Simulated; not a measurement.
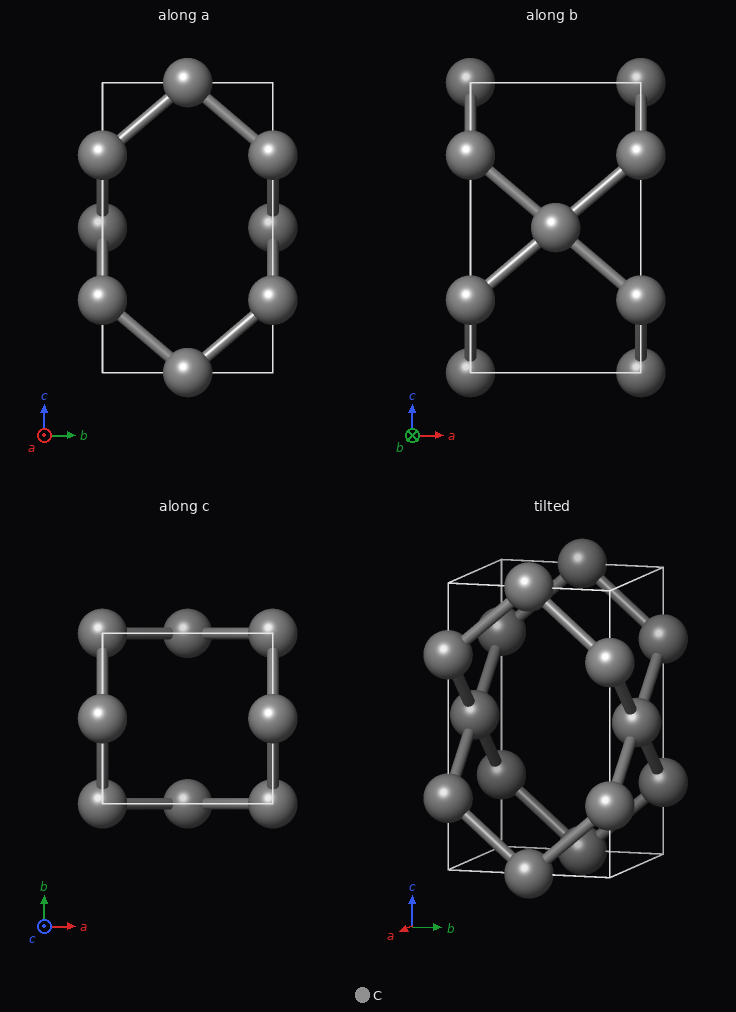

The image is a ball-and-stick drawing of a crystal, viewed along the a axis, along the b axis, along the c axis and slightly off an axis. The conventional unit cell is outlined; an atom on or near a face, edge or corner is repeated at each equivalent position.

Lattice parameters: a = 2.4446 Å, b = 2.4446 Å, c = 4.1593 Å, α = 90.000°, β = 90.000°, γ = 90.000°.

Express the structure as a CIF with its space group and independent sites.

```cif
data_structure
_symmetry_space_group_name_H-M 'P 42/m m c'
_symmetry_Int_Tables_number 131
_cell_length_a 2.4446
_cell_length_b 2.4446
_cell_length_c 4.1593
_cell_angle_alpha 90.000
_cell_angle_beta 90.000
_cell_angle_gamma 90.000
_cell_volume 24.86
loop_
_atom_site_label
_atom_site_type_symbol
_atom_site_symmetry_multiplicity
_atom_site_Wyckoff_symbol
_atom_site_fract_x
_atom_site_fract_y
_atom_site_fract_z
_atom_site_occupancy
C1 C 2 c 0.0000 0.5000 0.0000 1
C2 C 2 e 0.0000 0.0000 0.2500 1
```

The structure was taken from a structure type filled with this element by a generator (whether the element takes this form wasn't checked). The structure drawn was relaxed with DFT PBE, scalar-relativistic, plane waves, PAW.

The PBE cell relaxation behind this (4 atoms in its input) took 30 s (wall time) on one thread of AMD EPYC 7R43 (Zen 3), with a peak memory of 0.45 GiB. The command was `dft run input.yaml --threads 1 --pin off --max-ram 2048MiB --backend cpu --events-out ev --progress --plain --runs-dir out`. The host was shared, and the program was a development build.
